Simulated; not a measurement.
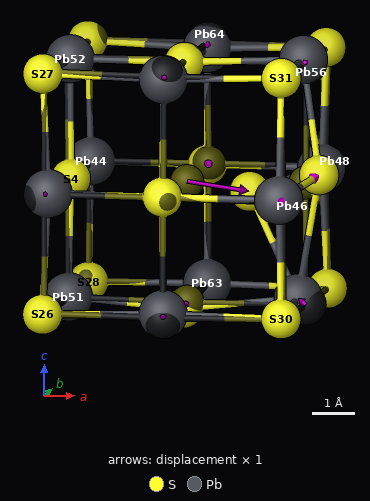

This is a relaxation of a defect cell of composition S₃₃Pb₃₁ (cell charge −2). The starting structure is drawn faded, the final one solid; purple arrows show the displacements, at their true length.

Style: ball-and-stick. Shown: the atoms within 5.8 Å of the atom that moves most (axes of the cell of the calculation (origin shifted)), slightly off an axis.

Theory: DFT, PBEsol, PAW, plane waves. (plane-wave cutoff 420 eV; k-point mesh 1 × 1 × 1; mesh shifted by (0.25, 0.25, 0.25); no spin polarisation; atoms relaxed in a fixed cell; force threshold 0.03 eV/Å; at most 80 steps)

Question: What happened in the run?

Answer: Over 14 geometry steps the energy falls by 2.473 eV per cell of the calculation. Largest force component: 0.43 eV/Å at the start, 0.0091 eV/Å at the end. The atom that moves furthest is an S atom (1.54 Å roughly along [3 1 −1]). Largest moves by element: S 1.54 Å, Pb 0.29 Å. The cell stays as it was. Some distances before and after: S–S 2.934 → 4.365 Å, Pb–S 4.088 → 2.781 Å, Pb–S 4.157 → 2.857 Å, S–S 2.933 → 2.094 Å. New near contacts form, among them: Pb–S (4.09 → 2.78 Å), Pb–S (4.16 → 2.86 Å), S–S (2.93 → 2.09 Å).

Limits of the set-up: the cell is charged, on a uniform background, and energies carry no finite-size correction.

The PBEsol relaxation behind this (64 atoms in its input) needed 11 s (wall time) on one NVIDIA GB200 GPU, with 8 threads of Arm Neoverse V2. The command was `dft run in.yaml --threads 8 --pin off --max-ram 118750MiB --runs-dir r --events-out ev --progress --plain --backend cuda --devices 0, --max-vram 170GiB`. The host was shared, and the program was a development build.
